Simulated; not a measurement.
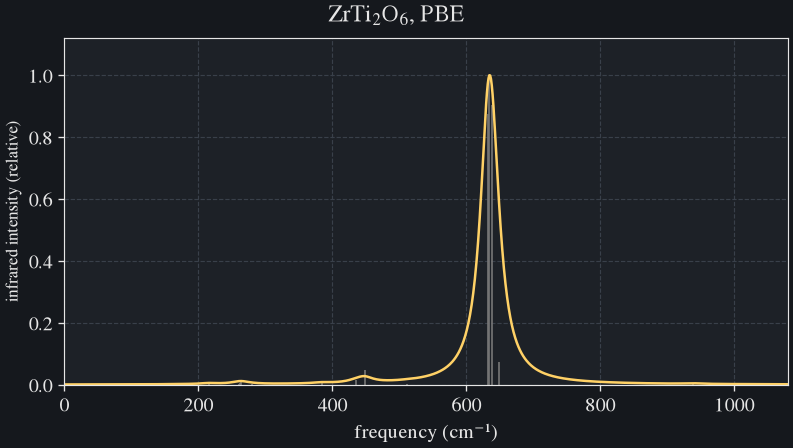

Plotted: infrared spectrum of the zone-centre phonons for ZrTi₂O₆, space group C2 (No. 5) (cell built by us, not taken from a database). Lines are broadened by Lorentzians of 31 cm⁻¹ full width; the spectrum is scaled to its strongest line. These are zero-field (TO) frequencies; inactive modes don't show.

Structure:
```
Zr Ti O
1.0
     5.20033   -2.90696    0.04638
     5.20033    2.90696    0.04638
    -0.06438    0.00000    6.48985
Zr Ti O
1 2 6
Direct
  0.49935 0.50065 0.00000
  0.00029 0.49972 0.33806
  0.50028 0.99971 0.66194
  0.80092 0.42266 0.17564
  0.78237 0.78015 0.50106
  0.42160 0.80200 0.82450
  0.57734 0.19908 0.82436
  0.21985 0.21763 0.49894
  0.19800 0.57840 0.17550
```

Computed with an electronic-structure code: infrared-active and silent optical phonons at the zone centre of an insulator with atoms at rest in the given cell, intensity summed over the level, zero macroscopic field, imaginary frequencies are negative; PAW. Level: PBE, no spin polarisation.

```tsv
setting	value
wave cutoff	420 eV
k mesh	6×6×4
occupations	fixed
pressure	0 GPa
```

Q: Which are the strongest infrared lines?

A: The strongest infrared line is at 634.0 cm⁻¹, followed by 638.6 (90 % of it), 632.6 (87 % of it) and 648.7 (7 % of it).

Time and hardware: the PBE phonon run behind this needed 4.6 min of wall time on 4 threads of Intel Xeon 6975P-C (Granite Rapids), with a peak memory of 3 GiB. Launch command: `dft run input.yaml --threads 4 --pin off --max-ram 8192MiB --backend cpu --events-out ev --progress --plain --runs-dir out`. The host was shared, so the time is rough. The program was a development build.
